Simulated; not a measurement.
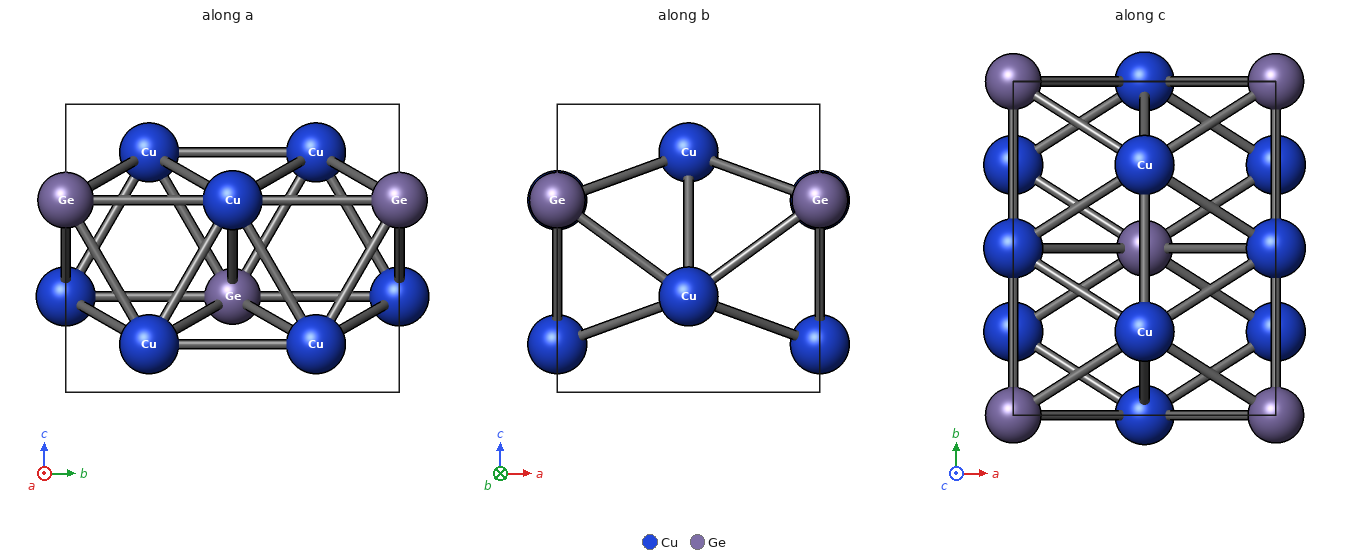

Shown here is a ball-and-stick view of the crystal, taken along the a axis, along the b axis and along the c axis. Lines trace the edges of the conventional unit cell.

Lattice parameters: a = 4.1632 Å, b = 5.2907 Å, c = 4.5679 Å, α = 90.000°, β = 90.000°, γ = 90.000°.

Q: Transcribe the picture into a CIF with its space group and independent sites.

A:
```cif
data_structure
_symmetry_space_group_name_H-M 'P m m n :1'
_symmetry_Int_Tables_number 59
_cell_length_a 4.1632
_cell_length_b 5.2907
_cell_length_c 4.5679
_cell_angle_alpha 90.000
_cell_angle_beta 90.000
_cell_angle_gamma 90.000
_cell_volume 100.61
loop_
_atom_site_label
_atom_site_type_symbol
_atom_site_symmetry_multiplicity
_atom_site_Wyckoff_symbol
_atom_site_fract_x
_atom_site_fract_y
_atom_site_fract_z
_atom_site_occupancy
Cu1 Cu 2 b 0.5000 0.0000 0.3330 1
Ge1 Ge 2 a 0.0000 0.0000 0.6670 1
Cu2 Cu 4 e 0.0000 0.2500 0.1670 1
```

Provenance: a generated cell, made by putting these elements into a known structure type (the compound may or may not exist in this form); not relaxed. A calculation with the program used it as input.

The run behind this (8 atoms in its input) took 80 s of wall time on one thread (processor not recorded). The program was a development build.
